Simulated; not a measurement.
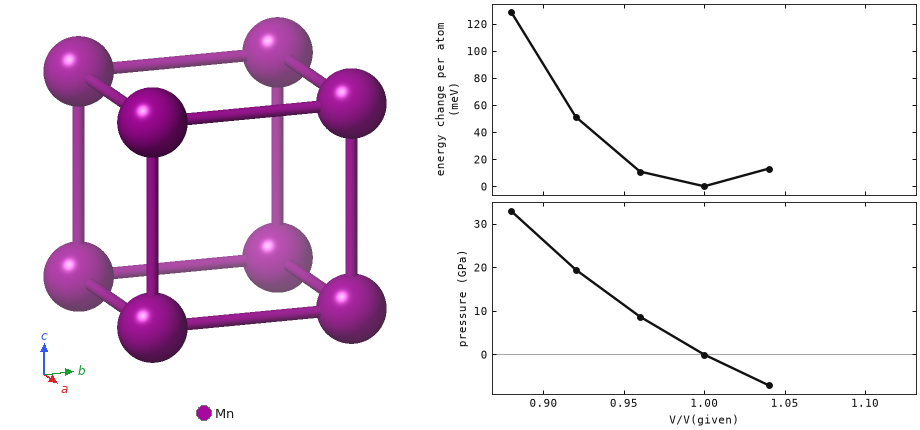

The plot gives the computed energy change per atom and pressure against V/V(given) for Mn, space group Pm-3m (No. 221). The conventional cell is drawn beside the plot.

Cell as given: a = 2.302 Å, b = 2.302 Å, c = 2.302 Å, α = 90.00°, β = 90.00°, γ = 90.00°; 1 atom.

How it was computed, with an electronic-structure code: plane-wave DFT, scalar-relativistic PAW made under PBE with cores redone for the functional, no dispersion; the given relaxed cell is scaled uniformly, energy at zero smearing counts from the unscaled cell, pressure at the given Fermi-Dirac smearing is positive in compression. Level: RPBE, no spin polarisation.

wave cutoff 420 eV; smearing width 0.1 eV; k mesh 15×15×15.

V(given) is 12.21 Å³/atom.

The points at V/V(given) 1.08 and 1.12 are left out of the plot. What values does the calculation give there?

| V/V(given) | energy change per atom (meV) | pressure (GPa) |
| --- | --- | --- |
| 1.08 | 45 | −12.76 |
| 1.12 | 93 | −17.32 |

Keep in mind: held non-magnetic: a magnetic state may lie lower.

Cost: 7 timed runs behind this (RPBE equation of state) took 0.57 to 0.81 s of wall time each (median 0.78 s), on 2 threads of Arm Neoverse V2. The hosts were shared with other jobs. The program was a development build.
